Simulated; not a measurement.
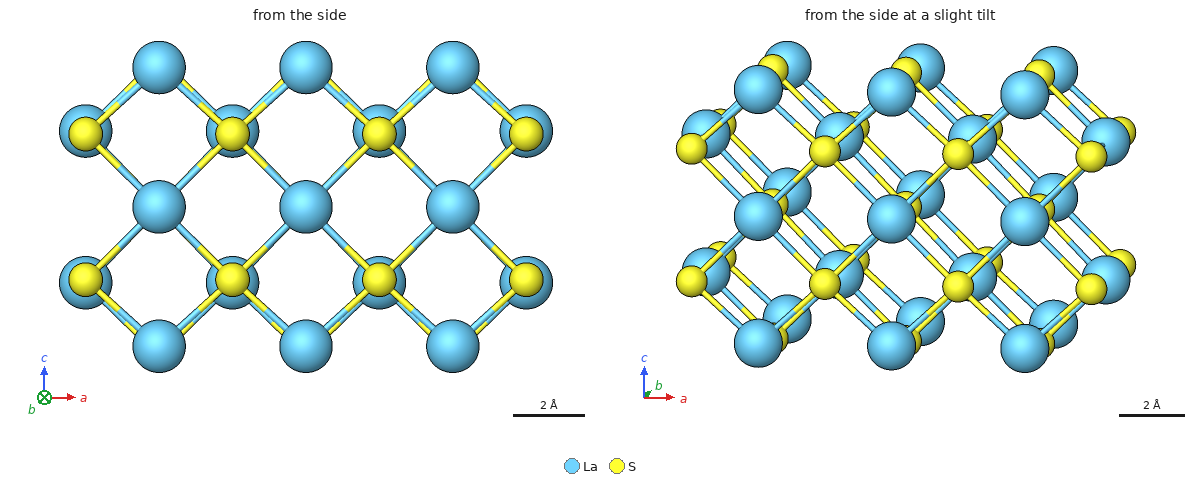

A ball-and-stick picture of a periodic slab, seen from the side and from the side at a slight tilt. The surface normal points up in side views; the vacuum is left out. 3×1 cells are drawn in the plane, with atoms at the edges repeated.

The cell holds 5 La, 5 S. The slab was cut from bulk LaS (Fm-3m).

Q: Are the two faces alike, and what ends them?

A: The top face ends in La and S, the bottom face in La and S. The two faces are alike.

Q: What is the slab's thickness, atom centre to atom centre?

A: About 8 Å from the lowest to the highest atom.

Q: How are the atomic planes stacked?

A: Five planes: LaS / LaS / LaS / LaS / LaS.

Q: Which lattice plane is parallel to the surface?

A: (1 1 0).

Run with DFT r2SCAN, scalar-relativistic, plane waves, PAW and these settings: E_cut = 500 eV, an 8×6×1 k-point mesh, Gaussian smearing of 0.1 eV, no spin polarisation.

Q: State the work functions.

A: 2.05 eV on both faces.

The initial geometry was a structure type filled with these elements by a generator (whether the compound takes this form wasn't checked); a slab was cut from it. The atoms were relaxed in a fixed cell with DFT r2SCAN, scalar-relativistic, plane waves, PAW.

Run time: the r2SCAN relaxation behind this (10 atoms in its input) took 4 min (wall time) on 2 threads of Intel Xeon 6975P-C (Granite Rapids), with a peak memory of 2.1 GiB. The command was `dft run input.yaml --threads 2 --pin off --max-ram 5632MiB --backend cpu --events-out ev --progress --plain --runs-dir out`. The host was shared, so the time is rough. The program was a development build.
